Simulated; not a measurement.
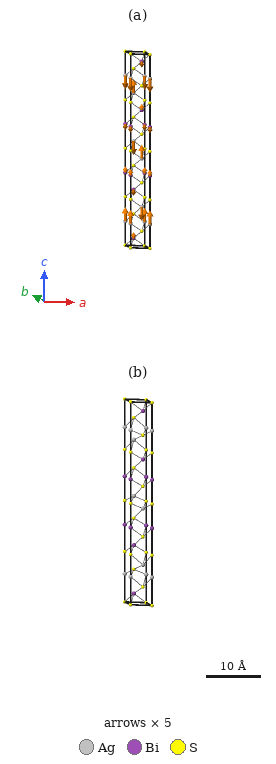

The structure of a crystal of AgBiS$_{2}$ (a generated structure, set up in R-3m) before (top) and after (bottom) a relaxation, at one scale. The orange arrows give the displacements (the part carried along by the change of the cell is left out), 5 times their true length.

The picture is a ball-and-stick view of the conventional cell (3 times the calculation's cell), seen slightly off an axis. Lengths and directions refer to the drawn axes.

All numbers below come from DFT, PBE, plane waves, PAW.

Input file:
```yaml
crystal:
  lattice:
    - [1.8616626018, 1.0748314043, 12.1603291936]
    - [-1.8616626018, 1.0748314043, 12.1603291936]
    - [0.0, -2.1496628086, 12.1603291936]
  atoms:
    - { symbol: Ag, position: [0.875, 0.875, 0.875] }
    - { symbol: Ag, position: [0.125, 0.125, 0.125] }
    - { symbol: Bi, position: [0.375, 0.375, 0.375] }
    - { symbol: Bi, position: [0.625, 0.625, 0.625] }
    - { symbol: S, position: [0.5, 0.5, 0.5] }
    - { symbol: S, position: [0.75, 0.75, 0.75] }
    - { symbol: S, position: [1.0, 0.0, 0.0] }
    - { symbol: S, position: [0.25, 0.25, 0.25] }
kpoints:
  mp_grid: { grid: [8, 8, 8] }
hamiltonian:
  xc: pbe
scf:
  occupations: { method: fermi_dirac, width: 0.02 }
relax:
  f_tol: 0.005
  cell: {}
```

> Summarise the run.

The energy falls by 404 meV per atom in 10 accepted moves (12 points after the start). Largest force component: 1.6 eV/Å at the start, 0.0013 eV/Å at the end. Pressure: 25.35 GPa at the start and 0.00 GPa at the end. The SCF was repeated twice at an unchanged geometry on a basis and grid sized afresh for the cell, which shifted the energy by 2.0 meV per atom at most. The largest moves relative to the cell, 0.52 Å, are those of Ag1 and Ag2. Ag1 goes along −c. Largest moves by element: Ag 0.52 Å, Bi 0.23 Å, S 0.08 Å. The drawn cell changes as follows: a = b 3.723 → 4.123 Å (+10.7 %), c 36.481 → 38.172 Å (+4.6 %); the volume changes by +28.3 %. Some distances before and after: Ag1–S8 2.633 → 3.132 Å, Bi3–S7 2.633 → 2.995 Å, Bi3–S6 2.633 → 2.784 Å, Ag1–S5 2.633 → 2.609 Å. Among the angles between lasting bonds that change: Ag1–S5–Ag1 90.0° → 104.4°, Ag1–S5–Ag2 90.0° → 75.6°, S5–Ag1–S5 90.0° → 104.4°. The space group stays R-3m (No. 166).
